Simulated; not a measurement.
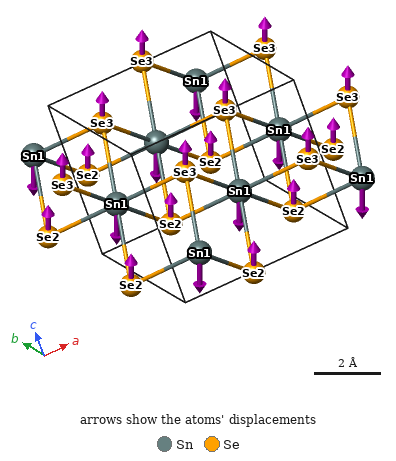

One vibrational mode of crystalline SnSe₂ (a generated structure) at the zone centre. The purple arrows give the relative displacements of the atoms. A ball-and-stick model of the conventional cell (2 times the calculation's cell), seen from a free direction. Lengths and directions refer to the drawn axes.

These are results of an electronic-structure code, DFT PBE+D3(BJ), scalar-relativistic, plane waves, PAW, not measurements. (plane-wave cutoff 420 eV; k-point mesh 12 × 12 × 6; occupations gaussian; smearing width 0.01 eV; no spin polarisation)

Frequencies are those without the non-analytic (LO–TO) term.

Describe the mode and give its frequency.

Answer. This is the B_u mode at 244 cm⁻¹, the highest optical level, infrared-active by symmetry. The Sn sublattice moves against the Se sublattice, along [1 0 3]; the kinetic energy is shared as Sn 57 %, Se 43 %.

The PBE+D3(BJ) phonon run behind this needed 31 min (wall time) on one thread of Arm Neoverse V2, with a peak memory of 1.8 GiB. The host was shared, so the time is rough. The program was a development build.
